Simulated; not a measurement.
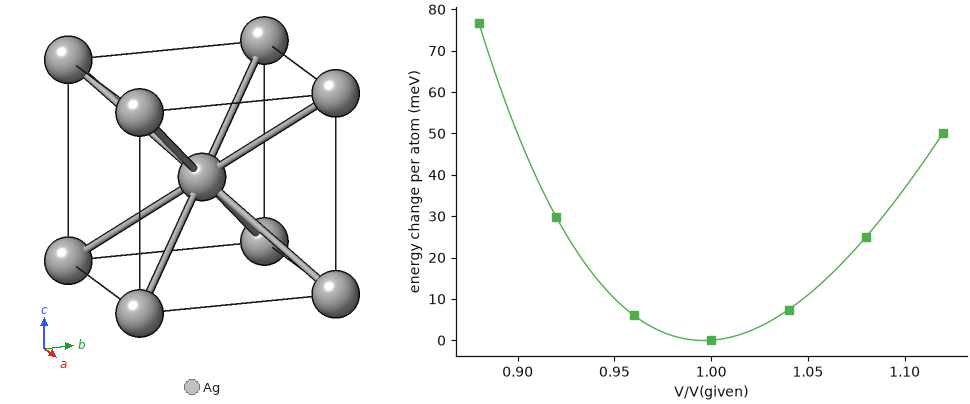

Plotted: energy change per atom against V/V(given) for Ag, space group Im-3m (No. 229). The conventional cell is drawn beside the plot.

The given structure:
```yaml
crystal:
  lattice:
    - [-1.67804, 1.67804, 1.67804]
    - [1.67804, -1.67804, 1.67804]
    - [1.67804, 1.67804, -1.67804]
  atoms:
    - { symbol: Ag, position: [0.00000, 0.00000, 0.00000] }
```

Method: plane-wave DFT, scalar-relativistic PAW made under PBE with cores redone for the functional, no dispersion; the given relaxed cell is scaled uniformly, energy at zero smearing counts from the unscaled cell, pressure at the given Fermi-Dirac smearing is positive in compression. Level: RPBE, no spin polarisation.

- wave cutoff: 420 eV
- smearing width: 0.1 eV
- k mesh: 15×15×15

V(given) is 18.90 Å³/atom.

From this curve and the settings, what does the calculation give for the pressure at the same points?

The pressure falls from 12.87 GPa at V/V(given) 0.88 to −6.00 GPa at 1.12, and changes sign near 1.00.

| V/V(given) | pressure (GPa) |
| --- | --- |
| 0.88 | 12.87 |
| 0.92 | 7.25 |
| 0.96 | 2.97 |
| 1.00 | −0.28 |
| 1.04 | −2.75 |
| 1.08 | −4.61 |
| 1.12 | −6.00 |

Cost: 7 timed runs behind this (RPBE equation of state) took 0.56 to 0.81 s of wall time each (median 0.68 s), on 2 threads of Intel Xeon 6975P-C (Granite Rapids). The hosts were shared, so the times are rough. The program was a development build.
